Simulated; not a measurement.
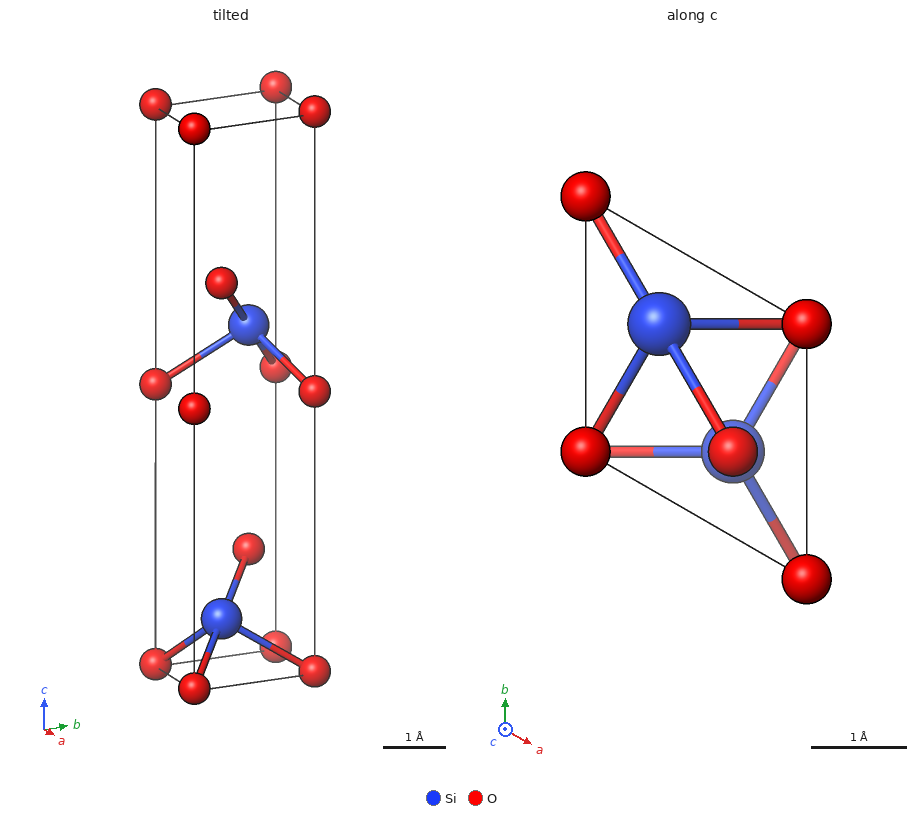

We look at a ball-and-stick model of the crystal slightly off an axis and along the c axis. The edges of the conventional unit cell are marked. Cell: a = 2.69 Å, b = 2.69 Å, c = 9.17 Å, α = 90.00°, β = 90.00°, γ = 120.00°.

Provenance: a structure type filled with these elements by a generator (whether the compound takes this form wasn't checked). Earlier steps of the study may have refined or changed the cell and positions. It went into a calculation with the program.

**What can be read from this drawing?**

Chemical formula SiO2. The structure has P6_3mc (No. 186) symmetry and a primitive hexagonal lattice. Cell content: 2 Si, 4 O, that is 2 formula units. The Si atoms are each bonded to six O in a distorted octahedral arrangement at about 1.8 Å. O is coordinated by three Si in a trigonal pyramidal arrangement at about 1.8 Å. The bonds build SiO2 layers parallel to (001).

Setup: unnamed code, DFT r2SCAN, scalar-relativistic, plane waves, PAW; plane-wave cutoff 500 eV, a 12×12×4 mesh of k-points, Gaussian smearing of 0.02 eV, no spin polarisation.

**How large a gap does the method give, if there is one?**

An insulator at this level, with a gap of 7.00 eV, indirect.

**Give the Bader charge of each element.**

Si +3.31 e; O -1.66 e.

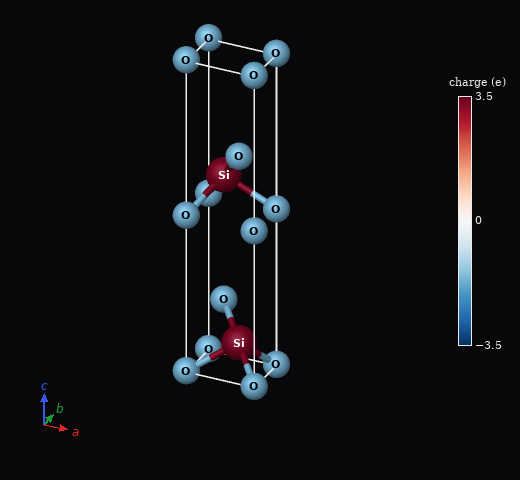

The atoms coloured by those charges. The run's cell of 6 atoms is drawn.

**Is the structure relaxed at this level of theory?**

No. The largest force is 0.54 eV/Å, on O. The pressure is -4.8 GPa, so the cell would contract.

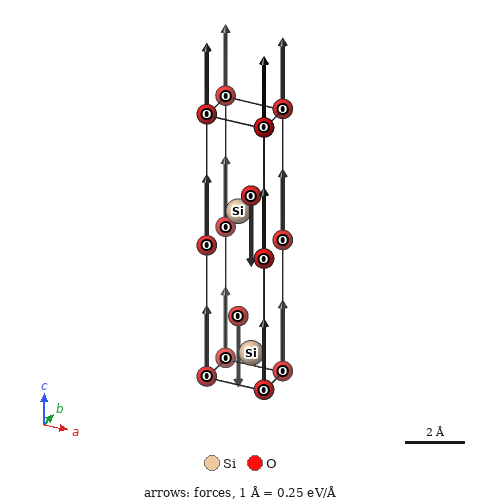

The forces as arrows. The run's cell of 6 atoms is drawn.

Cost: the r2SCAN single point behind this (6 atoms in its input) took 68 s of wall time on one thread of AMD EPYC 9R45 (Zen 5), with a peak memory of 0.56 GiB. Command: `dft run input.yaml --threads 1 --pin off --max-ram 2560MiB --backend cpu --events-out ev --progress --plain --runs-dir out`. The host was shared with other jobs. The program was a development build.
